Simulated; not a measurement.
A periodic structure is given below.

```
Th Rh
1.0
    10.02800    0.00000    0.00000
    -5.01400    8.68450    0.00000
     0.00000    0.00000    6.29300
Th Rh
14 6
Direct
  0.54300 0.45700 0.04091
  0.08600 0.54300 0.54091
  0.54300 0.08600 0.04091
  0.45700 0.54300 0.54091
  0.91400 0.45700 0.04091
  0.45700 0.91400 0.54091
  0.33333 0.66667 0.06805
  0.66667 0.33333 0.56805
  0.12762 0.87238 0.24566
  0.25525 0.12762 0.74566
  0.12762 0.25525 0.24566
  0.87238 0.12762 0.74566
  0.74475 0.87238 0.24566
  0.87238 0.74475 0.74566
  0.81383 0.18617 0.30074
  0.62766 0.81383 0.80074
  0.81383 0.62766 0.30074
  0.18617 0.81383 0.80074
  0.37234 0.18617 0.30074
  0.18617 0.37234 0.80074
```

**What does this file describe?**

Composition: Th₇Rh₃. The atoms follow space group P6_3mc (No. 186); the Bravais lattice is primitive hexagonal. One cell contains 14 Th, 6 Rh, 20 atoms in all. Each Rh has six Th in a distorted trigonal prismatic arrangement at 2.88 to 3.06 Å. Th takes three kinds of site: 6c with two Rh in a bent arrangement at 2.89 Å; 2b with three Rh in a trigonal pyramidal arrangement at 3.06 Å; 6c with three Rh at 2.88 to 2.98 Å. The bonds build a three-dimensional framework.

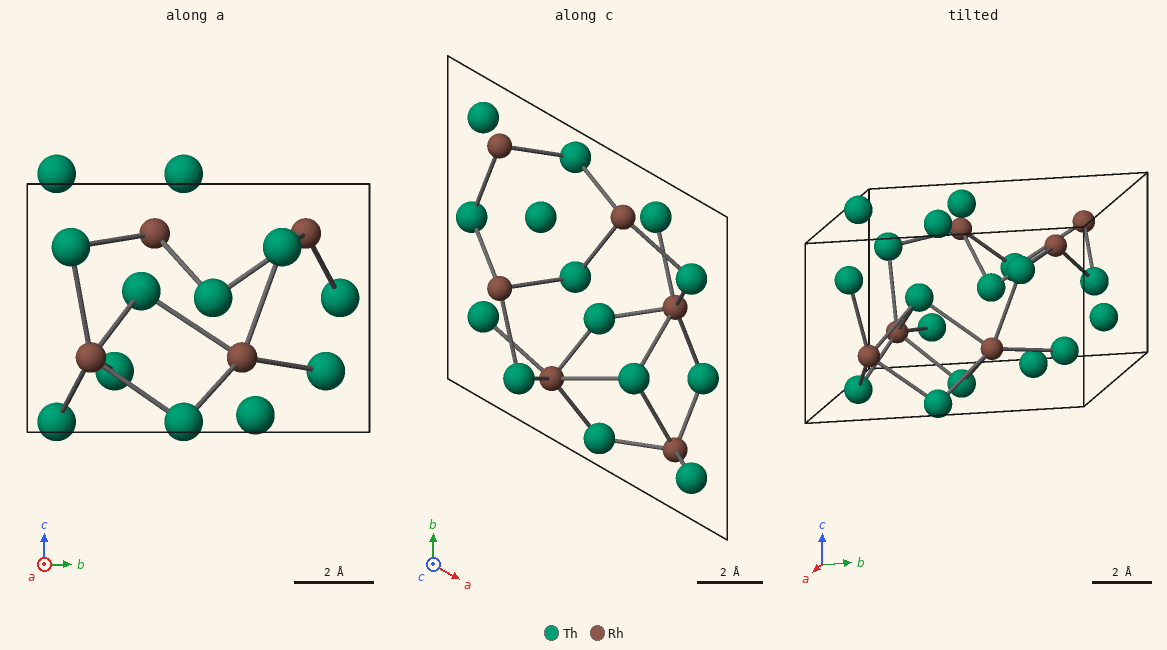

Figure: ball-and-stick view along the a axis, along the c axis and slightly off an axis. Atoms at the boundary of the conventional unit cell (the box) are drawn once for each face, edge or corner they touch. Colours: thorium teal, rhodium brown.

Origin of the cell: a structure as deposited in the Crystallography Open Database. Earlier steps of the study may have refined or changed the cell and positions. It was set up as input for a calculation with the program.

The run behind this (20 atoms in its input) was stopped at its time limit after 6 min of wall time on one thread (processor not recorded). Launch command: `dft run input.yaml --threads 1 --pin off --max-ram 3072MiB --backend cpu --events-out ev --progress --plain --runs-dir out`. The program was a development build.
